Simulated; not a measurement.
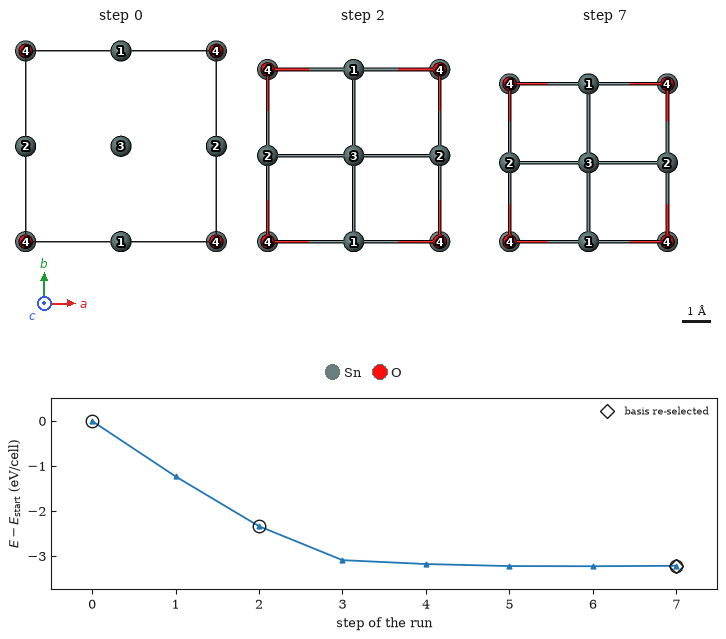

Frames of a relaxation of a crystal of Sn3O (a generated structure, set up in Im-3m) (coarse preliminary run), marked on the history of the run. A ball-and-stick model of the conventional cell (2 times the calculation's cell), seen along the c axis. Lengths and directions refer to the drawn axes.

These are results of DFT PBE, scalar-relativistic, plane waves, PAW, not measurements. Settings: plane-wave cutoff 420 eV; k-point mesh 4 × 4 × 4; occupations gaussian; smearing width 0.1 eV; no spin polarisation; cell and atoms relaxed; force threshold 0.04 eV/Å; at most 70 steps.

Describe the path.

Answer. The atoms keep their places relative to the cell (all moves are under 0.005 Å). Cell: a = b = c 6.898 → 5.708 Å (−17.3 %). Volume −43.3 %. Some distances before and after: Sn1–O4 3.449 → 2.854 Å, Sn1–Sn2 3.449 → 2.854 Å. New near contacts form: Sn1–Sn2 (3.45 → 2.85 Å), Sn1–Sn3 (3.45 → 2.85 Å), Sn2–Sn3 (3.45 → 2.85 Å). The space group stays Im-3m (No. 229). The energy falls by 3.213 eV per cell of the calculation in 6 accepted moves (7 points after the start). All forces vanish by symmetry, so only the cell relaxes. The pressure goes from −8.29 to −0.15 GPa. The SCF was repeated once at an unchanged geometry on a basis and grid sized afresh for the cell, which shifted the energy by 9.6 meV per cell of the calculation at most. Energy changes below include the shifts from bases selected anew. From step 0 to 2: volume −26.5 %, energy −2.335 eV per cell of the calculation. From step 2 to 7: volume −22.9 %, energy −0.878 eV per cell of the calculation.

```json
{"step": "0", "E − E(0), meV/atom": "0.00", "pressure, GPa": "-8.29", "volume, Å³/atom": "41.028", "note": ""}
{"step": "1", "E − E(0), meV/atom": "-307.40", "pressure, GPa": "-8.69", "volume, Å³/atom": "35.315", "note": ""}
{"step": "2", "E − E(0), meV/atom": "-583.63", "pressure, GPa": "-7.91", "volume, Å³/atom": "30.159", "note": ""}
{"step": "3", "E − E(0), meV/atom": "-771.81", "pressure, GPa": "-4.08", "volume, Å³/atom": "25.531", "note": ""}
{"step": "4", "E − E(0), meV/atom": "-793.41", "pressure, GPa": "3.61", "volume, Å³/atom": "21.969", "note": ""}
{"step": "5", "E − E(0), meV/atom": "-804.76", "pressure, GPa": "-0.62", "volume, Å³/atom": "23.509", "note": ""}
{"step": "6", "E − E(0), meV/atom": "-805.54", "pressure, GPa": "-0.03", "volume, Å³/atom": "23.245", "note": ""}
{"step": "7", "E − E(0), meV/atom": "-803.13", "pressure, GPa": "-0.15", "volume, Å³/atom": "23.245", "note": "same geometry, new basis"}
```

Run time: the PBE cell relaxation behind this (4 atoms in its input) took 17 s of wall time on one thread of Arm Neoverse V2, with a peak memory of 0.38 GiB. Launch command: `dft run input.yaml --threads 1 --pin off --max-ram 2048MiB --backend cpu --events-out ev --progress --plain --runs-dir out`. The host was shared, so the time is rough. The program was a development build.
